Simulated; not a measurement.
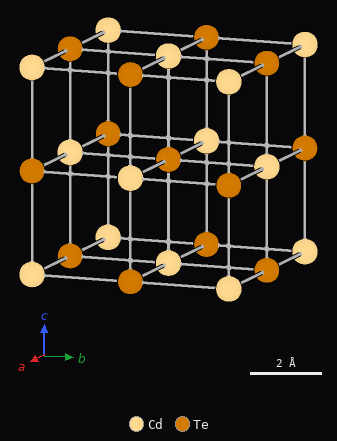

Lattice vibrations of a crystal of CdTe (a generated structure) at a fixed volume, space group Fm-3m (No. 225), at the zone centre. A ball-and-stick model of the conventional cell (4 times the calculation's cell), seen slightly off an axis. Lengths and directions refer to the drawn axes.

The calculation used DFT LDA, scalar-relativistic, plane waves, PAW. Settings: plane-wave cutoff 420 eV; k-point mesh 12 × 12 × 12; occupations fermi dirac; smearing width 0.15 eV; no spin polarisation.

The frequencies depend somewhat on the k-mesh and the smearing.

Question: List the optical modes.

Answer: The calculation's cell holds 2 atoms, so there are 3 optical modes, in 1 level. The optical modes span T₁u. No level is unstable.

```tsv
level	symmetry	frequency (cm⁻¹)	activity
1	T₁u	76	infrared-active
```

In this calculation the crystal has no gap, so free carriers would screen its infrared response.

The modes drawn as arrows (one member of each degenerate set):

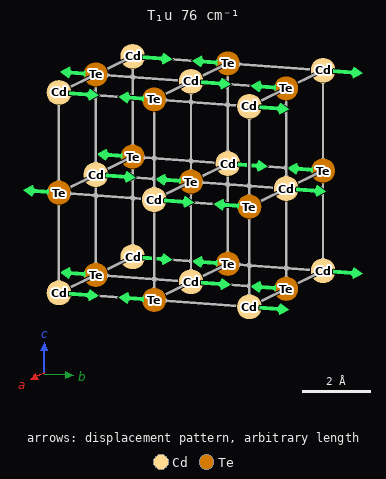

The LDA phonon run behind this took 98 s on one thread of Arm Neoverse N1, with a peak memory of 0.83 GiB. Command: `dft run input.yaml --threads 1 --pin off --max-ram 1228MiB --backend cpu --events-out ev --progress --plain --runs-dir out`. The host was shared, and the program was a development build.
